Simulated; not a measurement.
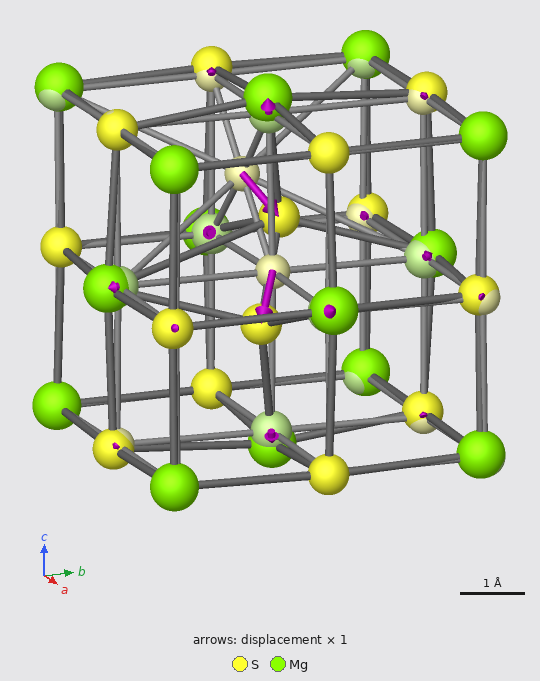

This is a relaxation of a defect cell of composition S33Mg32 (cell charge +1). The starting structure is drawn faded, the final one solid; purple arrows show the displacements, at their true length.

Style: ball-and-stick. Shown: the atoms within 5.0 Å of the atom that moves most (axes of the cell of the calculation (origin shifted)), slightly off an axis.

The calculation used DFT, PBEsol, PAW, plane waves. Settings: plane-wave cutoff 420 eV; k-point mesh 1 × 1 × 1; mesh shifted by (0.25, 0.25, 0.25); collinear spin; atoms relaxed in a fixed cell; force threshold 0.03 eV/Å; at most 80 steps.

### Atoms of which element are displaced furthest, and by how much?

Sulfur: up to 0.97 Å, against 0.30 Å for magnesium.

### Describe the change and its energy.

After 11 geometry steps the energy has fallen by 8.696 eV per cell of the calculation. The largest force component goes from 9.3 to 0.013 eV/Å. The largest move is that of an S atom, 0.97 Å along [3 −2 −3]. Largest moves by element: S 0.97 Å, Mg 0.30 Å. The lattice vectors keep their values. Among the contacts that change: S–S 1.833 → 2.854 Å, Mg–S 2.590 → 3.586 Å, Mg–S 2.633 → 3.525 Å, Mg–S 3.197 → 4.032 Å. Near contacts open: S–S (1.83 → 2.85 Å). Bond angles that change, for instance: Mg–S–Mg 177.9° → 123.7°, Mg–S–Mg 90.9° → 123.5°, S–S–Mg 136.4° → 107.5°.

Limits of the set-up: the cell is charged, on a uniform background, and energies carry no finite-size correction.

Cost: the PBEsol relaxation behind this (65 atoms in its input) took 20 s on one NVIDIA GB300 GPU, with 8 threads of Arm Neoverse V2. The command was `dft run in.yaml --threads 8 --pin off --max-ram 118750MiB --runs-dir r --events-out ev --progress --plain --backend cuda --devices 0,`. The host was shared, so the time is rough. The program was a development build.
